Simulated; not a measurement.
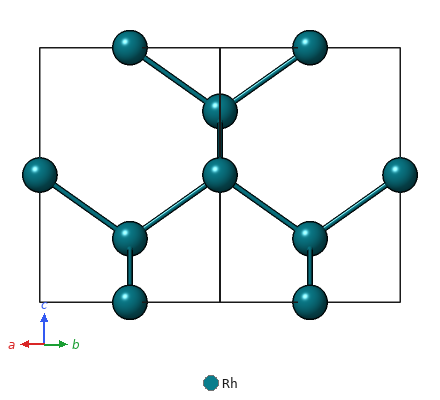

Rh (Fd-3m, No. 227): the end point of a relaxation with DFT, PBE, plane waves (420 eV) with PAW, scalar-relativistic; the starting structure was generated, so it need not be a known form of this composition.

```
Rh
1.0
     5.51402    0.00000    0.00000
     0.00000    5.51402    0.00000
     0.00000    0.00000    5.51402
Rh
8
Direct
  0.75000 0.75000 0.75000
  0.00000 0.50000 0.00000
  0.75000 0.25000 0.25000
  0.00000 0.00000 0.50000
  0.25000 0.75000 0.25000
  0.50000 0.50000 0.50000
  0.25000 0.25000 0.75000
  0.50000 0.00000 0.00000
```

What will a map of the projected electrostatic potential along [110] show? Computed as the sum of neutral-atom potentials (tabulated electron scattering factors, B = 0.5 Å²) projected along the beam and smoothed by 0.25 Å; brighter is more positive.

The columns repeat on a centred rectangular net of 3.90 × 5.51 Å (plane group c2mm). All columns are alike (Rh). The shortest distance between visible columns is 1.38 Å in projection. Along the beam the structure repeats every 3.90 Å (by the cell; the image doesn't show it).

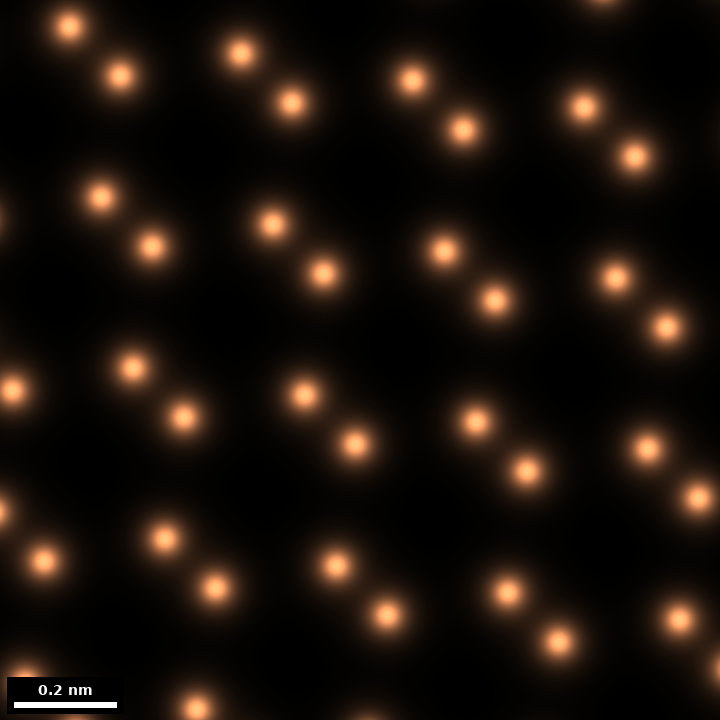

The simulated image.

What mean inner potential do neutral atoms give for this crystal?

About 21 V (the sum of the forward scattering factors over the cell volume; bonding usually lowers the true value).

Run time: a run of the PBE relaxation behind this (2 atoms in its input) took 4.8 s of wall time on 2 threads of AMD EPYC 9R45 (Zen 5), with a peak memory of 0.42 GiB. Command: `dft run input.yaml --threads 2 --pin off --max-ram 6144MiB --backend cpu --events-out ev --progress --plain --runs-dir out`. The host was shared, and the program was a development build.
